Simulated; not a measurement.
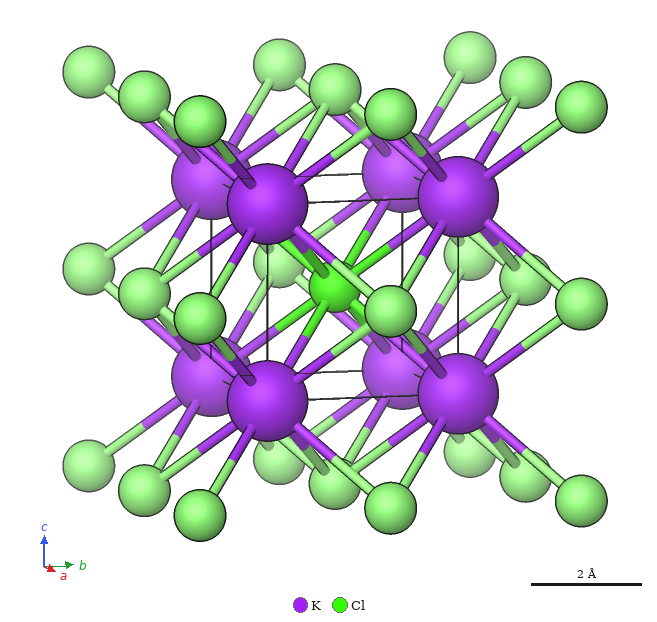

Structure drawing (ball-and-stick), viewed slightly off an axis. One conventional unit cell is outlined, and atoms on its boundary appear in each equivalent place. Periodic images bonded to atoms of the box are shown as well, in fainter colours.

KCl, caesium chloride (CsCl, B2) type, space group Pm-3m (No. 221), a = 3.632 Å, b = 3.632 Å, c = 3.632 Å, α = 90.00°, β = 90.00°, γ = 90.00°. Provenance: a structure type filled with these elements by a generator (whether the compound takes this form wasn't checked). The cell was then strained or its atoms displaced on purpose. The program was used for an electronic-structure calculation on it.

This one geometry was computed with an electronic-structure code (DFT, plane waves, PAW) at three levels of theory: HSE06, PBE and r2SCAN. It was relaxed with r2SCAN and then strained.

How does the band gap change with the level of theory?

Answer. PBE: a gap of 5.59 eV, indirect; r2SCAN: a gap of 6.40 eV, indirect; HSE06: a gap of 6.96 eV, indirect.

Collect the results in a table.

Answer.
| level | cutoff (eV) | k-mesh of the run's cell | gap (eV) | pressure (GPa) |
| --- | --- | --- | --- | --- |
| HSE06 | 420 | 6×6×6 | 6.96 | 4.0 |
| PBE | 420 | 8×8×8 | 5.59 | 4.5 |
| r2SCAN | 500 | 8×8×8 | 6.40 | 3.4 |

Gaps are taken on the k-mesh or band path of each run.

Wall-clock times with 2 atoms in the input: PBE single point, 1.1 s; r2SCAN single point, 2.1 s; HSE06 single point, 26 s. They ran on 4 threads (processor not recorded). Launch command: `dft run input.yaml --threads 4 --pin off --max-ram 3686MiB --backend cpu --events-out ev --progress --plain --runs-dir out`. Each time covers all that its run computed. The program was a development build.
